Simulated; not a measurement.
System: fluorite-type BaF2, space group Fm-3m, 3 atoms in the primitive cell, relaxed with r2SCAN; cubic a = 6.194 Å. Starting point: PBE, built-in PAW set, no spin polarisation, no spin-orbit coupling, 4×4×4 k mesh, 420 eV cutoff, fixed occupations. Many-body step: G0W0 with empty bands 177, screening cutoff 120 eV and frequency treatment contour deformation.

In PBE the smallest gap over these k points is 6.84 eV, with direct gaps of 6.94 eV at Γ, 7.48 eV at X and 8.20 eV at (0.00, 0.25, −0.25).

What does G0W0 give?

Over the k points that were corrected, the smallest gap goes from 6.84 eV in PBE ((0.00, 0.25, −0.25) to Γ) to 9.48 eV in G0W0 ((0.00, 0.25, −0.25) to Γ), a change of +2.64 eV (+38 %). Counted from the valence top, the lowest empty level moves by +2.64 eV at Γ, +2.98 eV at X and +2.96 eV at (0.00, 0.25, −0.25); over the 8 points that were corrected the shifts run from +2.64 to +3.36 eV: a spread of 0.72 eV on a mean of 2.95 eV, so one scissor shift doesn't describe this level. The quasiparticle weight (renormalisation factor) lies between 0.78 and 0.88 for the top filled and first empty levels.

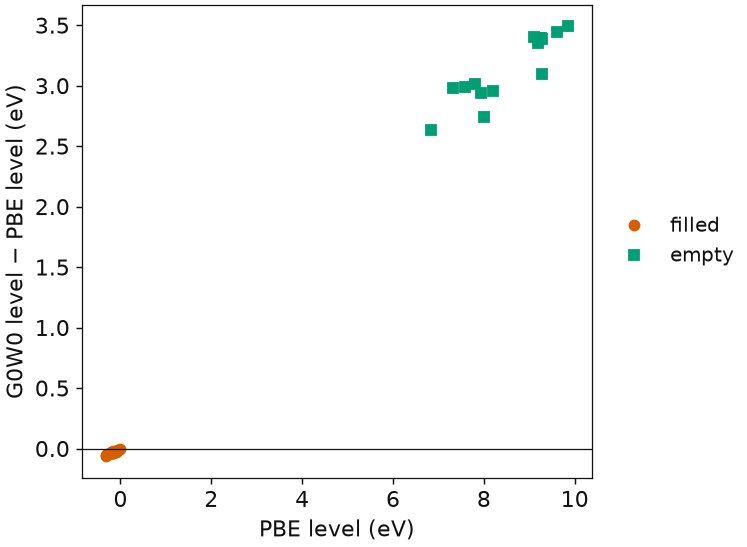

Change of each level from PBE to G0W0 against its PBE energy, both sets counted from their own valence top.

| k point | PBE direct gap (eV) | G0W0 direct gap (eV) |
| --- | --- | --- |
| Γ | 6.94 | 9.60 |
| X | 7.48 | 10.48 |
| (0.00, 0.25, −0.25) | 8.20 | 11.16 |

The k mesh is coarse (spacing up to 0.44 Å⁻¹), so the values aren't converged. Spin-orbit coupling is left out, which matters for Ba. Bands, cutoffs and mesh are finite, so these values aren't at the basis limit.

The run behind this (3 atoms in its input) took 8.4 s (wall time) on 2 threads (processor not recorded). The program was a development build.
